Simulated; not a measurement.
# Dielectric response of ZnO (10-10) films, part 2 of 5

How well do thin wurtzite ZnO (10-10) films screen a perpendicular field?

Plane-wave DFT, PBE, built-in PAW (the session's first sound run).

So far, electron affinity, upper face (eV): step 2 (relaxation, 12 atoms, units 3) 4.78.

## (3) The relaxed film, single point, 12 atoms, units 3

The film was relaxed beforehand; a single point on the relaxed positions gives its levels and potential.

The input, input.yaml:

```yaml
crystal:
  lattice:
    - [3.25, 0.0, 0.0]
    - [0.0, 5.21, 0.0]
    - [0.0, 0.0, 24.567359312]
  atoms:
    - { symbol: Zn, position: [0.0, 0.0308939358, 0.3780523846] }
    - { symbol: O, position: [0.0, 0.379920479, 0.3619699911] }
    - { symbol: Zn, position: [0.5, 0.4945528505, 0.3964346097] }
    - { symbol: O, position: [0.5, 0.8738506438, 0.4045838475] }
    - { symbol: Zn, position: [0.5, -0.0068808918, 0.4847596599] }
    - { symbol: O, position: [0.5, 0.3736629838, 0.4779997185] }
    - { symbol: Zn, position: [0.0, 0.4931191074, 0.5152403402] }
    - { symbol: O, position: [0.0, 0.8736629835, 0.5220002813] }
    - { symbol: Zn, position: [0.0, -0.0054471499, 0.6035653902] }
    - { symbol: O, position: [0.0, 0.3738506432, 0.5954161527] }
    - { symbol: Zn, position: [0.5, 0.5308939356, 0.6219476156] }
    - { symbol: O, position: [0.5, 0.879920479, 0.6380300087] }
kpoints:
  mp_grid: { grid: [8, 6, 1] }
hamiltonian:
  xc: pbe
scf:
  occupations: { method: fixed }
  convergence: { dr2_threshold: 1.0e-09 }
efield:
  axis: 3
  dipole_correction: true
  ramp_position: 0.97
  ramp_width: 0.06
output:
  eigenvalues: true
  write_potential: true
  write_density: true
  volumetric_format: npy
```

Started as:

```
$ dft run input.yaml --threads 8 --pin off --max-ram 12288MiB --backend cpu --events-out ev --progress --plain --runs-dir out
```

Numbers of over 12 decimals in the logs are rounded to 6 here.

Output:

```text
[...]
Crystal: 12 atoms, lattice volume = 415.987 Å³
Basis set: ecut = 420 eV, 8177 PW (Γ)
Bands: 66, of which v1, the nominal top of the filled ones, is band 54 counted from 1 (53 counted from 0)
Symmetry: 2 space group operations
k-points: 20 of 48 (time reversal used)
[...]
SCF iter   1: F=—  HF=-23319.182328 eV  |F-HF|=—  |Δ(HF+E_count)|=         —  Δρ=1.42e-3  dr2=9.86e-3  ethr=1.77e-3  p=0.000 e·Å  D=9.16e-10 V/Å  ΔV_dip=-0.00 eV  dr2_dipole=2.10e-8  V_vac-E_F(+/−)=5.65/5.65 eV  ⟨swp⟩=5.8  Hψ=5191  notcnv=0  defer=196
[...]
SCF iter   2: F=—  HF=-23319.185681 eV  |F-HF|=—  |Δ(HF+E_count)|=   3.35e-3  Δρ=6.04e-4  dr2=1.85e-3  ethr=9.13e-6  p=0.000 e·Å  D=2.06e-5 V/Å  ΔV_dip=-0.00 eV  dr2_dipole=1.21e-8  V_vac-E_F(+/−)=5.71/5.71 eV  ⟨swp⟩=3.2  Hψ=3105  notcnv=0  defer=200
density mixer auto → msr1: gapped (density of states about μ 0.11 of a free-electron gas's, 60 screened modes)
SCF iter   3: F=—  HF=-23319.185965 eV  |F-HF|=—  |Δ(HF+E_count)|=   2.83e-4  Δρ=3.90e-4  dr2=7.55e-4  ethr=1.72e-6  p=0.000 e·Å  D=4.05e-6 V/Å  ΔV_dip=-0.00 eV  dr2_dipole=4.48e-11  V_vac-E_F(+/−)=5.75/5.75 eV  ⟨swp⟩=2.0  Hψ=2213  notcnv=0  defer=200
[...]
SCF iter  11: F=-23319.186172 eV  HF=-23319.186172 eV  |F-HF|=8.73e-11  |Δ(HF+E_count)|=  4.69e-10  Δρ=1.75e-7  dr2=1.08e-10  ethr=1.00e-12  p=0.000 e·Å  D=6.23e-8 V/Å  ΔV_dip=-0.00 eV  dr2_dipole=4.17e-15  V_vac-E_F(+/−)=5.80/5.80 eV  ⟨swp⟩=17.8  Hψ=6498  notcnv=0
SCF 1 converged in 11 iterations: F = -23319.186172 eV  dr2 = 1.08e-10
[...]
SCF converged after 11 iterations
Free energy (F): -23319.186172 eV
[...]
Internal energy: -23319.186172 eV  (E = F + TS)
E sigma→0 (E₀):  -23319.186172 eV
Fermi energy:    -1.258782 eV
Dipole field:    D = 0.000000 V/Å  (p = 0.000000 e·Å, saw-weighted, corrected)
Work function:   Φ+ = 5.7961 eV   Φ− = 5.7961 eV
[...]
--- Band table (eV; the first three rows and the last of 20) ---
  k-point 0: bands = [... 50 lower, -1.7677, -1.6050, -1.3745, -1.2588, -0.2469, 0.8819, 2.3462, 3.7422, ... 8 higher]
  k-point 1: bands = [... 50 lower, -1.8000, -1.6589, -1.4479, -1.3278, 0.2043, 1.1244, 2.4346, 3.6486, ... 8 higher]
  k-point 2: bands = [... 50 lower, -1.7899, -1.6860, -1.6145, -1.5031, 1.0832, 1.7265, 2.7081, 3.1739, ... 8 higher]
  k-point 19: bands = [... 50 lower, -2.7732, -2.7732, -2.3283, -2.3283, 3.8451, 3.8451, 4.4346, 4.4346, ... 8 higher]
```

The job ended after 10 s (8 threads of Arm Neoverse V2, shared host; peak memory 1.6 GiB).

The column dr2 measures how far the density is from self-consistency, as an energy; F and HF (Harris–Foulkes) agree once it is small.

This step gave:

| Quantity | Value |
| --- | --- |
| dipole along the normal | 4.74e-9 e·Å |

Running mean over 2.815 Å of the planar mean; the ramp of the sawtooth is left out. Table of electron's electrostatic potential energy less the highest filled level by z:

| z (Å) | electron's electrostatic potential energy less the highest filled level (eV) |
| --- | --- |
| 4 | 5.80 |
| 6 | 5.78 |
| 8 | 1.60 |
| 10 | -3.82 |
| 12 | -3.61 |
| 14 | -3.95 |
| 16 | -1.41 |
| 18 | 5.70 |
| 20 | 5.80 |

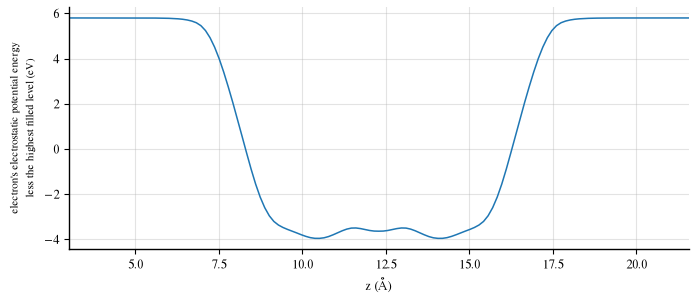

Electron's electrostatic potential energy less the highest filled level, plotted against z.

The gap is 1.01 eV, with the valence edge 5.80 eV and the conduction edge 4.78 eV under the upper vacuum level.

## (4) Single point, 12 atoms, units 3, field 0.1 V/Å

A sawtooth potential applies the field, turning back in the middle of the vacuum. With the dipole correction the typed value is the field outside the slab. The induced dipole is small, so the SCF threshold is tight.

Edit input.yaml of step 3 so:

```diff
@@ -24,3 +24,3 @@
   occupations: { method: fixed }
-  convergence: { dr2_threshold: 1.0e-09 }
+  convergence: { dr2_threshold: 1.0e-10 }
 efield:
@@ -30,4 +30,4 @@
   ramp_width: 0.06
+  amplitude: 0.1
 output:
-  eigenvalues: true
   write_potential: true
```

Output:

```text
[...]
Crystal: 12 atoms, lattice volume = 415.987 Å³
Basis set: ecut = 420 eV, 8177 PW (Γ)
Bands: 66, of which v1, the nominal top of the filled ones, is band 54 counted from 1 (53 counted from 0)
Symmetry: 2 space group operations
k-points: 20 of 48 (time reversal used)
[...]
SCF iter   1: F=—  HF=-23329.922880 eV  |F-HF|=—  |Δ(HF+E_count)|=         —  Δρ=8.98e-2  dr2=3.84e1  ethr=3.10e-3  p=0.078 e·Å  D=3.39e-2 V/Å  ΔV_dip=-0.83 eV  dr2_dipole=9.60e-4  V_vac-E_F(+/−)=8.86/7.48 eV  ⟨swp⟩=5.5  Hψ=4766  notcnv=0  defer=194
[...]
SCF iter  16: F=-23319.189430 eV  HF=-23319.189430 eV  |F-HF|=3.27e-11  |Δ(HF+E_count)|=  1.93e-10  Δρ=9.25e-8  dr2=1.53e-11  ethr=1.00e-12  p=0.065 e·Å  D=2.83e-2 V/Å  ΔV_dip=-0.70 eV  dr2_dipole=1.08e-14  V_vac-E_F(+/−)=6.51/5.00 eV  ⟨swp⟩=2.5  Hψ=2567  notcnv=0
SCF 1 converged in 16 iterations: F = -23319.189430 eV  dr2 = 1.53e-11
[...]
SCF converged after 16 iterations
[...]
Free energy (F): -23319.189430 eV
[...]
Internal energy: -23319.189430 eV  (E = F + TS)
E sigma→0 (E₀):  -23319.189430 eV
Fermi energy:    -1.238478 eV
Dipole field:    D = 0.028346 V/Å  (p = 0.065164 e·Å, saw-weighted, corrected)
Work function:   not extracted (applied field tilts the vacuum); planar V_es + V_field profile in the machine report
[...]
--- Band table (eV; the first three rows and the last of 20) ---
  k-point 0: bands = [... 50 lower, -1.7773, -1.5938, -1.3947, -1.2385, -0.2493, 0.8815, 2.3439, 3.7144, ... 8 higher]
  k-point 1: bands = [... 50 lower, -1.7969, -1.6478, -1.4675, -1.3081, 0.2011, 1.1243, 2.4326, 3.6414, ... 8 higher]
  k-point 2: bands = [... 50 lower, -1.8060, -1.6677, -1.6355, -1.4820, 1.0781, 1.7270, 2.7066, 3.1711, ... 8 higher]
  k-point 19: bands = [... 50 lower, -2.7850, -2.7510, -2.3927, -2.2645, 3.7924, 3.8919, 4.4021, 4.4586, ... 8 higher]
```

Elapsed: 11 s, on 8 threads; peak memory 1.5 GiB.

This step gave:

| Quantity | Value |
| --- | --- |
| gap on the k-mesh | 0.9892 eV |
| dipole along the normal | 0.06516 e·Å |

The dipole is 0.0652 e·Å, and the gap on the mesh 0.989 eV.

## (5) Single point, 12 atoms, units 3, field -0.1 V/Å

Edit input.yaml of step 4 so:

```diff
@@ -30,3 +30,3 @@
   ramp_width: 0.06
-  amplitude: 0.1
+  amplitude: -0.1
 output:
```

Output:

```text
[...]
Crystal: 12 atoms, lattice volume = 415.987 Å³
Basis set: ecut = 420 eV, 8177 PW (Γ)
Bands: 66, of which v1, the nominal top of the filled ones, is band 54 counted from 1 (53 counted from 0)
Symmetry: 2 space group operations
k-points: 20 of 48 (time reversal used)
[...]
k-point 0: bands = [... 50 lower, -1.7773, -1.5938, -1.3947, -1.2385, -0.2493, 0.8815, 2.3439, 3.7144, ... 8 higher]
  k-point 1: bands = [... 50 lower, -1.7969, -1.6478, -1.4675, -1.3081, 0.2011, 1.1243, 2.4326, 3.6414, ... 8 higher]
  k-point 2: bands = [... 50 lower, -1.8060, -1.6677, -1.6355, -1.4820, 1.0781, 1.7270, 2.7066, 3.1711, ... 8 higher]
  k-point 19: bands = [... 50 lower, -2.7850, -2.7510, -2.3927, -2.2645, 3.7924, 3.8919, 4.4021, 4.4586, ... 8 higher]
[key lines of the parts left out:]
SCF converged after 15 iterations
Free energy (F): -23319.189430 eV
Fermi energy:    -1.238480 eV
Dipole field:    D = -0.028346 V/Å  (p = -0.065164 e·Å, saw-weighted, corrected)
```

The job ended after 11 s (8 threads; peak memory 1.5 GiB).

The dipole is -0.0652 e·Å, and the gap on the mesh 0.989 eV.

## (6) Response with the atoms held, 12 atoms, units 3

This step: plane-wave DFT, PBE, built-in PAW; response to a field along the normal, atoms held.

The two fields give this film's response with the atoms held: the electronic part.

Numbers from this step:

```yaml
equivalent_conductor_thickness_p_eps_0ae: 6.964 Å
distance_between_the_outer_atoms: 6.782 Å
thickness: 8.444 Å
```

Local field over the applied field, running mean. From the potentials at -0.1 and 0.1 V/Å; running mean over 2.815 Å, taken twice. Table of local field over applied field by z:

| z (Å) | local field over applied field |
| --- | --- |
| 4 | 0.999 |
| 6 | 0.949 |
| 8 | 0.592 |
| 10 | 0.236 |
| 12 | 0.197 |
| 14 | 0.206 |
| 16 | 0.456 |
| 18 | 0.887 |
| 20 | 0.997 |

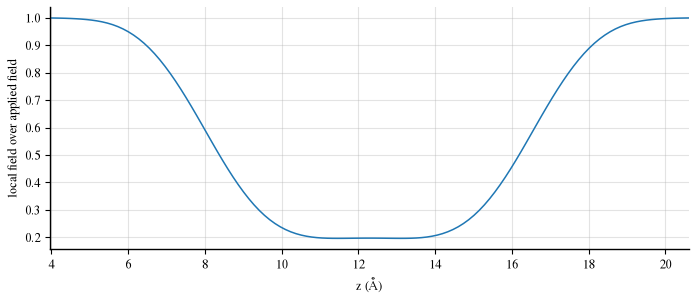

Local field over applied field, plotted against z.

Electrons, planar mean, per unit field. The induced electron density by z:

| z (Å) | induced electron density (e/Å³ per V/Å) |
| --- | --- |
| 4 | 6.9e-7 |
| 5 | 7.5e-6 |
| 6 | 7.3e-5 |
| 7 | 5.9e-4 |
| 8 | 0.00296 |
| 9 | 0.00198 |
| 10 | -0.00127 |
| 11 | 5.2e-4 |
| 12 | 0.00126 |
| 13 | -7.2e-4 |
| 14 | 8.5e-4 |
| 15 | 5.7e-4 |
| 16 | -0.00268 |
| 17 | -0.00164 |
| 18 | -2.5e-4 |
| 19 | -2.8e-5 |
| 20 | -2.7e-6 |

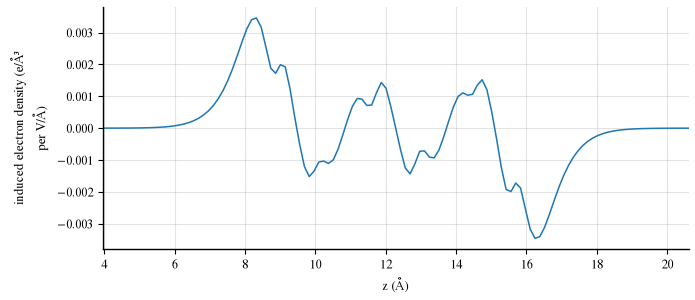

Induced electron density, plotted against z.

By hand: between -0.1 and 0.1 V/Å the dipole changes by 0.1303 e·Å, a slope of 0.6516 e·Å²/V. A perfect conductor of thickness t has p = ε₀AEt, so t = 180.95 × 0.6516 / 16.933 = 6.96 Å (e/ε₀ = 180.95 V·Å, A in Å²).

The induced dipole is that of a conductor 6.96 Å thick.

## (7) Relaxing in the field, 12 atoms, field 0.05 V/Å

This step: plane-wave DFT, PBE, built-in PAW.

Now the atoms may follow the field. A weak field makes forces of meV/Å to tens of meV/Å, so the force tolerance is set well below the usual one.

Edit input.yaml of step 5 so:

```diff
@@ -30,3 +30,6 @@
   ramp_width: 0.06
-  amplitude: -0.1
+  amplitude: 0.05
+relax:
+  f_tol: 0.0006
+  max_steps: 70
 output:
```

Output:

```text
[...]
Crystal: 12 atoms, lattice volume = 415.987 Å³
Basis set: ecut = 420 eV, 8177 PW (Γ), exchange–correlation on 48×72×360 points (8 copies of the dense FFT grid, shifted against one another)
Bands: 66, of which v1, the nominal top of the filled ones, is band 54 counted from 1 (53 counted from 0)
Symmetry: 2 space group operations
k-points: 20 of 48 (time reversal used)
[...]
SCF iter   1: F=—  HF=-23329.920397 eV  |F-HF|=—  |Δ(HF+E_count)|=         —  Δρ=8.99e-2  dr2=3.84e1  ethr=3.10e-3  p=0.039 e·Å  D=1.69e-2 V/Å  ΔV_dip=-0.42 eV  dr2_dipole=2.37e-4  V_vac-E_F(+/−)=8.52/7.82 eV  ⟨swp⟩=5.5  Hψ=4670  notcnv=0  defer=193
[...]
SCF iter  15: F=-23319.186614 eV  HF=-23319.186614 eV  |F-HF|=4.37e-11  |Δ(HF+E_count)|=  4.07e-10  Δρ=1.54e-7  dr2=4.60e-11  ethr=1.00e-12  p=0.033 e·Å  D=1.42e-2 V/Å  ΔV_dip=-0.35 eV  dr2_dipole=1.07e-14  V_vac-E_F(+/−)=6.16/5.39 eV  ⟨swp⟩=7.0  Hψ=7769  notcnv=0
SCF 1 converged in 15 iterations: F = -23319.186614 eV  dr2 = 4.60e-11
[...]
relax step   1: F+E_penalty+E_count = -23319.18661431 eV  Δ(F+E_penalty+E_count) = +0.000e0 eV  max|allowed force component| = 2.217e-2 eV/Å  Δτ_max = 0.0000 Å  (15 SCF iters, accepted)
[...]
SCF iter   9: F=-23319.186713 eV  HF=-23319.186713 eV  |F-HF|=1.60e-10  |Δ(HF+E_count)|=  1.89e-10  Δρ=6.02e-8  dr2=9.50e-12  ethr=1.00e-12  p=0.035 e·Å  D=1.53e-2 V/Å  ΔV_dip=-0.38 eV  dr2_dipole=1.66e-13  V_vac-E_F(+/−)=6.15/5.40 eV  ⟨swp⟩=6.2  Hψ=6777  notcnv=0
SCF 2 converged in 9 iterations: F = -23319.186713 eV  dr2 = 9.50e-12
[...]
relax step   2: F+E_penalty+E_count = -23319.18671260 eV  Δ(F+E_penalty+E_count) = -9.829e-5 eV  max|allowed force component| = 1.316e-2 eV/Å  Δτ_max = 0.0020 Å  (9 SCF iters, accepted)
SCF iter   1: F=—  HF=-23319.186738 eV  |F-HF|=—  |Δ(HF+E_count)|=         —  Δρ=9.87e-5  dr2=7.65e-5  ethr=4.47e-7  p=0.035 e·Å  D=1.53e-2 V/Å  ΔV_dip=-0.38 eV  dr2_dipole=3.03e-5  V_vac-E_F(+/−)=6.15/5.40 eV  ⟨swp⟩=2.2  Hψ=2769  notcnv=0  defer=200
[...]
SCF iter   9: F=-23319.186756 eV  HF=-23319.186756 eV  |F-HF|=1.56e-10  |Δ(HF+E_count)|=  1.78e-10  Δρ=6.06e-8  dr2=1.22e-11  ethr=1.00e-12  p=0.038 e·Å  D=1.66e-2 V/Å  ΔV_dip=-0.41 eV  dr2_dipole=4.99e-13  V_vac-E_F(+/−)=6.13/5.42 eV  ⟨swp⟩=6.2  Hψ=6765  notcnv=0
SCF 3 converged in 9 iterations: F = -23319.186756 eV  dr2 = 1.22e-11
relax step   3: F+E_penalty+E_count = -23319.18675565 eV  Δ(F+E_penalty+E_count) = -4.304e-5 eV  max|allowed force component| = 1.209e-3 eV/Å  Δτ_max = 0.0016 Å  (9 SCF iters, accepted)
SCF iter   1: F=—  HF=-23319.186712 eV  |F-HF|=—  |Δ(HF+E_count)|=         —  Δρ=1.06e-5  dr2=3.52e-7  ethr=9.21e-9  p=0.038 e·Å  D=1.66e-2 V/Å  ΔV_dip=-0.41 eV  dr2_dipole=5.84e-9  V_vac-E_F(+/−)=6.13/5.42 eV  ⟨swp⟩=2.0  Hψ=2720  notcnv=0  defer=138
[...]
SCF iter   6: F=-23319.186756 eV  HF=-23319.186756 eV  |F-HF|=7.28e-12  |Δ(HF+E_count)|=  1.67e-10  Δρ=9.71e-8  dr2=2.61e-11  ethr=1.00e-12  p=0.038 e·Å  D=1.66e-2 V/Å  ΔV_dip=-0.41 eV  dr2_dipole=1.77e-14  V_vac-E_F(+/−)=6.13/5.42 eV  ⟨swp⟩=6.9  Hψ=7257  notcnv=0
SCF 4 converged in 6 iterations: F = -23319.186756 eV  dr2 = 2.61e-11
relax step   4: F+E_penalty+E_count = -23319.18675594 eV  Δ(F+E_penalty+E_count) = -2.959e-7 eV  max|allowed force component| = 3.392e-4 eV/Å  Δτ_max = 0.0001 Å  (6 SCF iters, accepted)
NSCF: frozen V_eff on 20 k-points
[...]
SCF converged after 6 iterations
[...]
Free energy (F): -23319.186756 eV
[...]
Internal energy: -23319.186756 eV  (E = F + TS)
E sigma→0 (E₀):  -23319.186756 eV
Fermi energy:    -1.258064 eV
Dipole field:    D = 0.016639 V/Å  (p = 0.038252 e·Å, saw-weighted, corrected)
Work function:   not extracted (applied field tilts the vacuum); planar V_es + V_field profile in the machine report
[...]
--- Forces (eV/Å), atoms counted from 1 ---
  atom   1  Zn    -0.00000000     0.00005482    -0.00021115
  atom   2  O     -0.00000000    -0.00010694    -0.00016933
  atom   3  Zn    -0.00000000     0.00007862     0.00033744
  atom   4  O      0.00000000    -0.00008640     0.00009352
  atom   5  Zn    -0.00000000    -0.00014150    -0.00005891
  atom   6  O      0.00000000     0.00007217     0.00000157
  atom   7  Zn    -0.00000000     0.00024739    -0.00005399
  atom   8  O      0.00000000    -0.00016754    -0.00000497
  atom   9  Zn    -0.00000000    -0.00003796     0.00033925
  atom  10  O      0.00000000     0.00005208     0.00011024
  atom  11  Zn    -0.00000000    -0.00005019    -0.00020690
  atom  12  O     -0.00000000     0.00008446    -0.00017651
  max |Σ_I F_I| component: 9.89e-7 eV/Å
--- Band table (eV; the first three rows and the last of 20) ---
  k-point 0: bands = [... 50 lower, -1.7681, -1.6045, -1.3754, -1.2581, -0.2472, 0.8815, 2.3453, 3.7374, ... 8 higher]
  k-point 1: bands = [... 50 lower, -1.8000, -1.6584, -1.4488, -1.3271, 0.2040, 1.1240, 2.4337, 3.6472, ... 8 higher]
  k-point 2: bands = [... 50 lower, -1.7911, -1.6850, -1.6155, -1.5023, 1.0829, 1.7261, 2.7074, 3.1736, ... 8 higher]
  k-point 19: bands = [... 50 lower, -2.7776, -2.7688, -2.3472, -2.3093, 3.8394, 3.8501, 4.4275, 4.4410, ... 8 higher]
--- Relaxed structure (4 steps of the walk, 4 accepted, 0 SCFs on fresh bases) ---
  F+E_penalty+E_count = -23319.18675594 eV   max|allowed force component| = 3.392e-4 eV/Å
  atoms:
    - { symbol: Zn, position: [0, 0.031307, 0.378157] }
    - { symbol: O, position: [0, 0.380176, 0.361873] }
    - { symbol: Zn, position: [0.5, 0.494722, 0.396452] }
    - { symbol: O, position: [0.5, 0.874018, 0.404563] }
    - { symbol: Zn, position: [0.5, -0.0068161, 0.484803] }
    - { symbol: O, position: [0.5, 0.373716, 0.477950] }
    - { symbol: Zn, position: [0, 0.493066, 0.515284] }
    - { symbol: O, position: [0, 0.873603, 0.521949] }
    - { symbol: Zn, position: [0, -0.00561136, 0.603582] }
    - { symbol: O, position: [0, 0.373686, 0.595397] }
    - { symbol: Zn, position: [0.5, 0.530475, 0.622057] }
    - { symbol: O, position: [0.5, 0.879658, 0.637933] }
```

Run time: 26 s. Hardware: 8 threads; peak memory 1.5 GiB; 3.4 min of CPU time.

No atom moved by 0.005 Å in the relaxation.

Numbers from this step:

| Property | Result |
| --- | --- |
| gap on the k-mesh | 1.011 eV |
| dipole along the normal | 0.03825 e·Å |

The relaxation took 4 steps and lowered the energy by 1.4e-4 eV; the largest force on the free atoms ends at 3.4e-4 eV/Å.

The dipole is 0.0383 e·Å, and the gap on the mesh 1.011 eV.

## (8) Relaxing in the field, 12 atoms, field -0.05 V/Å

The opposite sign, again from the field-free geometry; the difference of the two cancels what relaxes without a field.

Edit input.yaml of step 7 so:

```diff
@@ -30,3 +30,3 @@
   ramp_width: 0.06
-  amplitude: 0.05
+  amplitude: -0.05
 relax:
```

Output:

```text
[...]
Crystal: 12 atoms, lattice volume = 415.987 Å³
Basis set: ecut = 420 eV, 8177 PW (Γ), exchange–correlation on 48×72×360 points (8 copies of the dense FFT grid, shifted against one another)
Bands: 66, of which v1, the nominal top of the filled ones, is band 54 counted from 1 (53 counted from 0)
Symmetry: 2 space group operations
k-points: 20 of 48 (time reversal used)
[...]
- { symbol: O, position: [0.5, 0.873686, 0.404603] }
    - { symbol: Zn, position: [0.5, -0.00693396, 0.484716] }
    - { symbol: O, position: [0.5, 0.373603, 0.478051] }
    - { symbol: Zn, position: [0, 0.493184, 0.515197] }
    - { symbol: O, position: [0, 0.873716, 0.522050] }
    - { symbol: Zn, position: [0, -0.00527807, 0.603548] }
    - { symbol: O, position: [0, 0.374018, 0.595437] }
    - { symbol: Zn, position: [0.5, 0.531307, 0.621843] }
    - { symbol: O, position: [0.5, 0.880176, 0.638127] }
[key lines of the parts left out:]
SCF converged after 6 iterations
Free energy (F): -23319.186756 eV
Fermi energy:    -1.258064 eV
Dipole field:    D = -0.016639 V/Å  (p = -0.038252 e·Å, saw-weighted, corrected)
```

It took 26 s on 8 threads; peak memory 1.5 GiB; 3.4 min of CPU time.

No atom moved by 0.005 Å in the relaxation.

The relaxation took 4 steps and lowered the energy by 1.4e-4 eV; the largest force on the free atoms ends at 3.4e-4 eV/Å.

The dipole is -0.0383 e·Å, and the gap on the mesh 1.011 eV.

## (9) Response with the atoms relaxed, 12 atoms, units 3

This step: plane-wave DFT, PBE, built-in PAW; response to a field along the normal, atoms relaxed.

The two relaxed runs give the static response.

This step gave:

```
equivalent conductor thickness p/(ε₀AE) : 8.176 Å
```

Local field over the applied field, running mean. From the potentials at -0.05 and 0.05 V/Å; running mean over 2.815 Å, taken twice. Table of local field over applied field by z:

| z (Å) | local field over applied field |
| --- | --- |
| 4 | 0.999 |
| 5 | 0.992 |
| 6 | 0.944 |
| 7 | 0.796 |
| 8 | 0.499 |
| 9 | 0.222 |
| 10 | 0.0831 |
| 11 | 0.0782 |
| 12 | 0.110 |
| 13 | 0.0863 |
| 14 | 0.0821 |
| 15 | 0.100 |
| 16 | 0.346 |
| 17 | 0.628 |
| 18 | 0.890 |
| 19 | 0.971 |
| 20 | 0.997 |

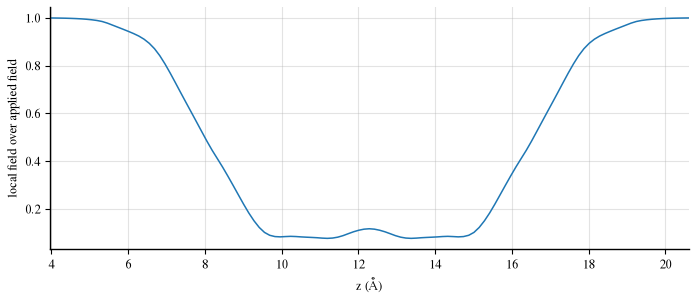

Local field over applied field, plotted against z.

The induced dipole is that of a conductor 8.18 Å thick.

(Part 2 of 5 ends here.)

[Logs are printed without paths, hosts, clocks, repeated set-up lines and the standing remarks that a program may print on its own settings, such as how far it seeks lower states.]

[Hosts, paths, dates, database ids (printed as entryN), source tags and the programs' standing remarks are cut or masked in the printed files.]

[Maps of the electrostatic potential energy from the program leave out the sawtooth potential of an applied field or a dipole correction, so their vacuum need not be flat; planar profiles and work functions include it.]
